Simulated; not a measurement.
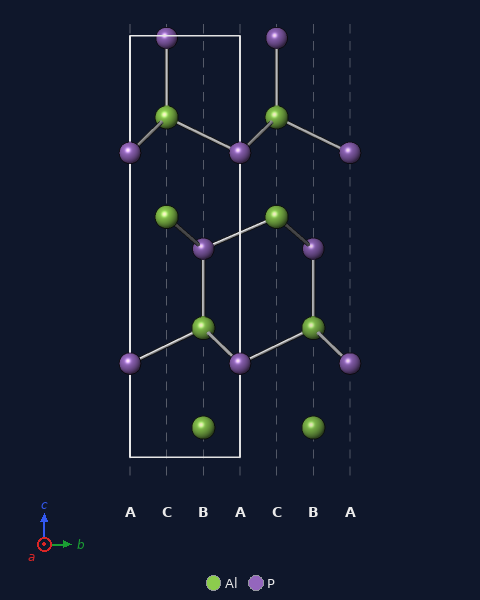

Projection along an edge of the hexagonal mesh, stacking direction c upwards. The dashed lines mark the three columns A (0, 0), B (1/3, 2/3) and C (2/3, 1/3). The sequence starts with the first layer at or above the cell's origin.

AlP. Coordinates: coordinates from a relaxation with DFT PBE+D3(BJ), scalar-relativistic, plane waves, PAW; the starting structure was generated, so it need not be a known form of this composition.

### Give the sequence of layers in one repeat, with element and column.

Al(B) – P(A) – Al(B) – P(B) – Al(C) – P(A) – Al(C) – P(C) (eight layers in 12.35 Å).

Heights of the layers:

```json
{"layer": "1", "atoms (column)": "Al(B)", "height (Å)": "0.87", "to next (Å)": "1.88"}
{"layer": "2", "atoms (column)": "P(A)", "height (Å)": "2.74", "to next (Å)": "1.04"}
{"layer": "3", "atoms (column)": "Al(B)", "height (Å)": "3.78", "to next (Å)": "2.32"}
{"layer": "4", "atoms (column)": "P(B)", "height (Å)": "6.11", "to next (Å)": "0.93"}
{"layer": "5", "atoms (column)": "Al(C)", "height (Å)": "7.04", "to next (Å)": "1.88"}
{"layer": "6", "atoms (column)": "P(A)", "height (Å)": "8.92", "to next (Å)": "1.04"}
{"layer": "7", "atoms (column)": "Al(C)", "height (Å)": "9.96", "to next (Å)": "2.32"}
{"layer": "8", "atoms (column)": "P(C)", "height (Å)": "12.28", "to next (Å)": "0.93"}
```

Run time: the PBE+D3(BJ) cell relaxation behind this (8 atoms in its input) took 81 s of wall time on one thread of Arm Neoverse V2, with a peak memory of 0.45 GiB. Command: `dft run input.yaml --threads 1 --pin off --max-ram 2048MiB --backend cpu --events-out ev --progress --plain --runs-dir out`. The host was shared, so the time is rough. The program was a development build.
